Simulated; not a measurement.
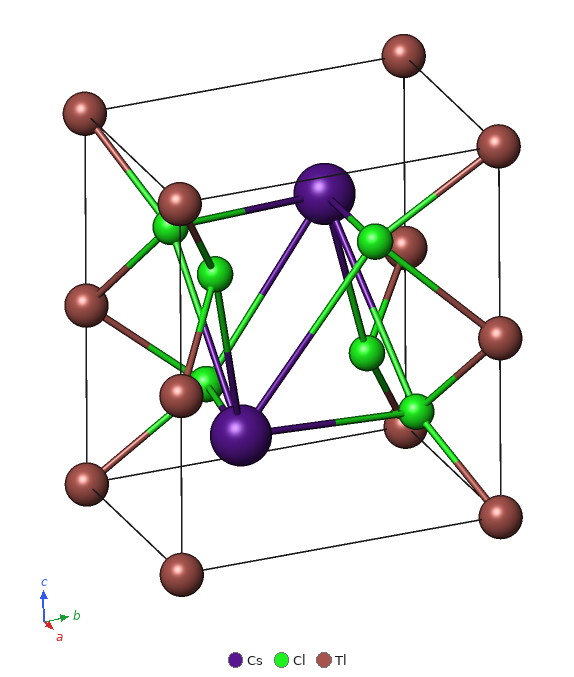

The image is a ball-and-stick drawing of a crystal, viewed slightly off an axis. The simulation cell is outlined; an atom on or near a face, edge or corner is repeated at each equivalent position.

```yaml
crystal:
  lattice:
    - [7.58549, 0.14273, -0.09309]
    - [-3.66913, 6.52303, 0.02286]
    - [-0.07965, -0.02339, 6.68484]
  atoms:
    - { symbol: Cs, position: [0.64982, 0.29076, 0.24310] }
    - { symbol: Cs, position: [0.30937, 0.65748, 0.75427] }
    - { symbol: Cl, position: [0.16306, 0.83112, 0.26227] }
    - { symbol: Cl, position: [0.32178, 0.17127, 0.74414] }
    - { symbol: Cl, position: [0.14833, 0.33155, 0.25289] }
    - { symbol: Cl, position: [0.84180, 0.15558, 0.74535] }
    - { symbol: Cl, position: [0.67339, 0.83344, 0.22822] }
    - { symbol: Cl, position: [0.85533, 0.65352, 0.75938] }
    - { symbol: Tl, position: [0.01029, 0.99638, 0.00059] }
    - { symbol: Tl, position: [0.99725, 0.00205, 0.47895] }
```

All computed values are from the program, DFT, PAW plane waves, r2SCAN. Settings: a basis cut at 500 eV, 3×3×3 k-mesh, Fermi-Dirac smearing of 0.1 eV, no spin polarisation.

Question: What does a Bader analysis give?

Answer: Cs +0.90 e; Tl +0.99 e; Cl -0.66 to -0.60 e.

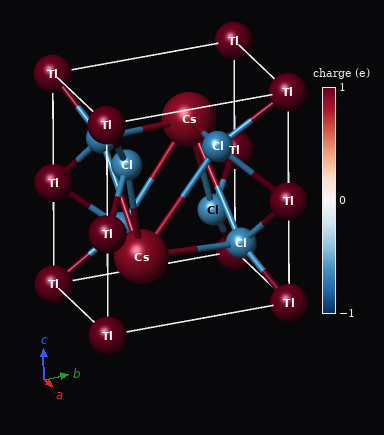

The atoms coloured by those charges.

Where the cell comes from: a generated cell, made by putting these elements into a known structure type (the compound may or may not exist in this form), with the atoms shaken. No relaxation was applied. It was run through an electronic-structure code as a DFT input.

At this level of theory the cell isn't at rest (force components up to 1.2 eV/Å), so its distances can differ from those at equilibrium, the more so the softer the solid.

Timing: the run behind this (10 atoms in its input) took 1.8 min of wall time on one thread (processor not recorded). The program was a development build.
